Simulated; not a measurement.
Ti (Fd-3m, No. 227): coordinates from a relaxation with DFT, PBEsol, plane waves (420 eV) with PAW, scalar-relativistic; the starting structure was generated, so it need not be a known form of this composition.

```cif
data_structure
_symmetry_space_group_name_H-M 'Fd-3m:1'
_symmetry_Int_Tables_number 227
_cell_length_a 5.5337
_cell_length_b 5.5337
_cell_length_c 5.5337
_cell_angle_alpha 90.000
_cell_angle_beta 90.000
_cell_angle_gamma 90.000
_cell_volume 169.45
loop_
_atom_site_label
_atom_site_type_symbol
_atom_site_symmetry_multiplicity
_atom_site_Wyckoff_symbol
_atom_site_fract_x
_atom_site_fract_y
_atom_site_fract_z
_atom_site_occupancy
Ti1 Ti 8 b 0.25000 0.25000 0.75000 1
```

Q: What will a HAADF-like image along [001] show? The image is simulated as a sum over atoms of Z^1.8, blurred by a 1.30 Å probe (no channelling). The probe carries 15 % of its weight in a tail 2.5 times as wide. The display is stretched by a gamma of 0.65; percentages refer to the linear signal. Shot noise and a slight drift were added.

A: The columns repeat on a square net with a repeat of 1.96 Å (plane group p4mm). All columns are alike (Ti). The shortest distance between visible columns is 1.96 Å in projection. Along the beam the structure repeats every 5.53 Å (by the cell; the image doesn't show it).

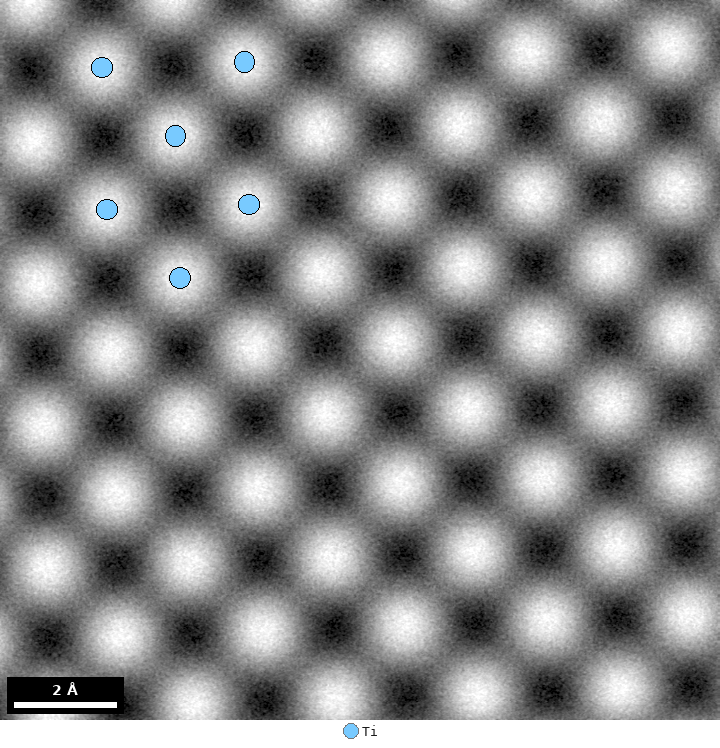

The simulated image, with the columns of the model marked in one corner.

Run time: the PBEsol relaxation behind this (2 atoms in its input) took 4.1 s of wall time on 2 threads of Arm Neoverse V2. The host was shared, and the program was a development build.
